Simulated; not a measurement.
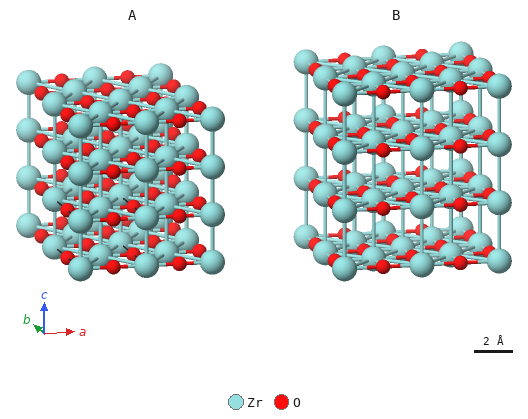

Two geometries of a crystal of ZrO (a generated structure, set up in Cmmm), drawn at one scale. One is the start of a relaxation, the other its converged end. The picture is a ball-and-stick view of the conventional cell (2 times the calculation's cell), repeated 2 × 2 × 3 with one cell outlined, seen slightly off an axis. Lengths and directions refer to the drawn axes.

These are results of Kohn-Sham DFT of a periodic cell, PBEsol0, built-in PAW, not measurements. Set-up: plane-wave cutoff 420 eV; k-point mesh 5 × 5 × 5; occupations fermi-dirac; smearing width 0.05 eV; no spin polarisation; cell and atoms relaxed; force threshold 0.01 eV/Å; at most 40 steps.

### Which of the two is the end point?

Structure B is the relaxed one. The run lets cell and atoms move. Over 15 accepted moves (18 points after the start) the energy falls by 1629 meV per atom. All forces vanish by symmetry, so only the cell relaxes. The pressure goes from 54.57 to 0.01 GPa. At 3 points the geometry stayed and the basis and grid were re-selected for the new cell (energy shift of 65.4 meV per atom at most each time). No atom moves by more than 0.005 Å relative to the cell. Cell: a 3.653 → 4.286 Å (+17.3 %), b 5.838 → 4.318 Å (−26.0 %), c 2.620 → 3.203 Å (+22.3 %). Volume +6.1 %. Among the contacts that change: O–Zr 2.919 → 2.159 Å, Zr–Zr 2.620 → 3.203 Å, Zr–Zr 3.443 → 3.042 Å, O–Zr 1.827 → 2.143 Å. New near contacts form, among them: O–Zr (2.92 → 2.16 Å). The space group stays Cmmm (No. 65).

Limits of the set-up: the k-point mesh may be coarse for a cell with partly filled bands.

Time and hardware: the PBEsol0 cell relaxation behind this (2 atoms in its input) took 2.3 min of wall time on one NVIDIA H100 GPU, with 2 threads of AMD EPYC 7R13 (Zen 3). The host was shared, and the program was a development build.
